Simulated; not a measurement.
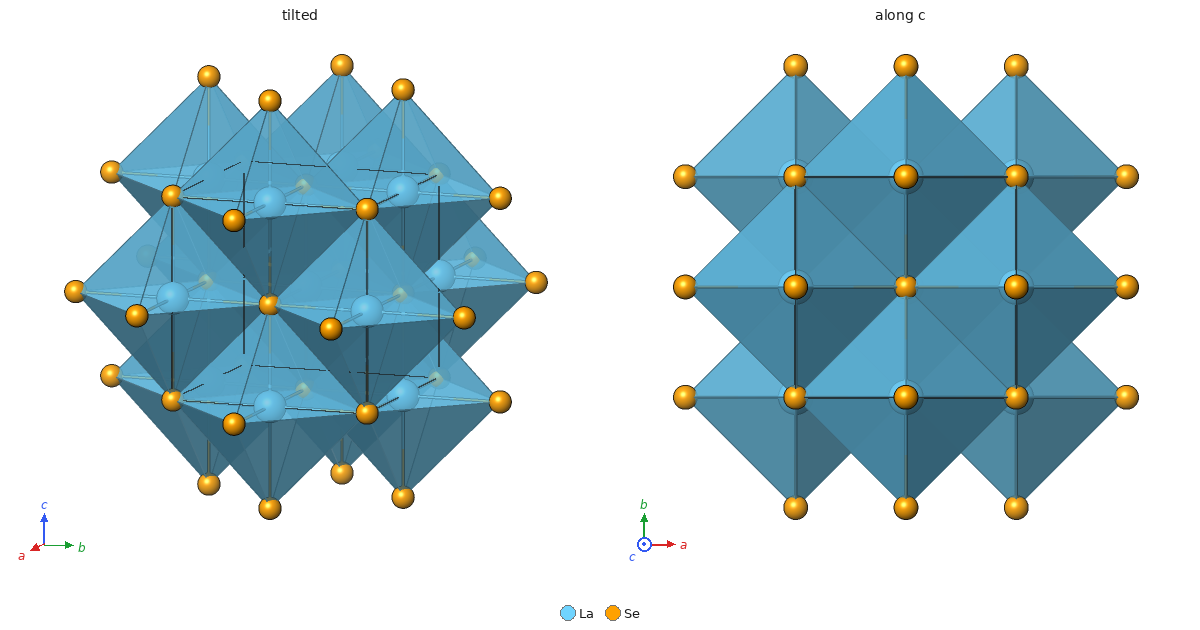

A polyhedral rendering, viewed slightly off an axis and along the c axis. The conventional unit cell is drawn as a box. Some neighbours outside the box are added.

LaSe, rock salt (NaCl type), space group Fm-3m (No. 225), a = 6.106 Å, b = 6.106 Å, c = 6.106 Å, α = 90.00°, β = 90.00°, γ = 90.00°. Its origin is a structure type known for this compound. Earlier steps of the study may have refined or changed the cell and positions. The program was used for an electronic-structure calculation on it.

This one geometry was computed with an electronic-structure code (DFT, plane waves, PAW) at five levels of theory: PBE with spin-orbit coupling, PBEsol, PBE, r2SCAN and LDA.

### Which level gives the highest pressure at this volume, and what does that say about its equilibrium volume?

Highest: PBE with spin-orbit coupling (0.0 GPa), PBE (0.0 GPa) and r2SCAN (0.0 GPa), which points to the largest equilibrium volume. Lowest, with the smallest volume: LDA (-4.6 GPa). Levels within 0.5 GPa of each other can't be told apart.

### How does the band gap change with the level of theory?

All levels give a metal.

### Collect the results in a table.

| level | cutoff (eV) | k-mesh of the run's cell | gap (eV) | pressure (GPa) |
| --- | --- | --- | --- | --- |
| PBE with spin-orbit coupling | 420 | 10×10×10 | metal | 0.0 |
| PBEsol | 420 | 10×10×10 | metal | -3.0 |
| PBE | 420 | 10×10×10 | metal | 0.0 |
| r2SCAN | 500 | 10×10×10 | metal | 0.0 |
| LDA | 420 | 10×10×10 | metal | -4.6 |

Gaps are taken on the k-mesh, the band path or extra points of each run.

Wall-clock times with 2 atoms in the input: LDA single point, 3.7 s; PBEsol single point, 3.7 s; r2SCAN single point, 10 s; PBE single point, 15 s; PBE single point with spin-orbit coupling, 30 s. They ran on 2 threads of Arm Neoverse N1. Launch command: `dft run input.yaml --threads 2 --pin off --max-ram 3072MiB --backend cpu --events-out ev --progress --plain --runs-dir out`. The times give a sense of scale, and aren't a controlled comparison. The hosts were shared, and the program was a development build.
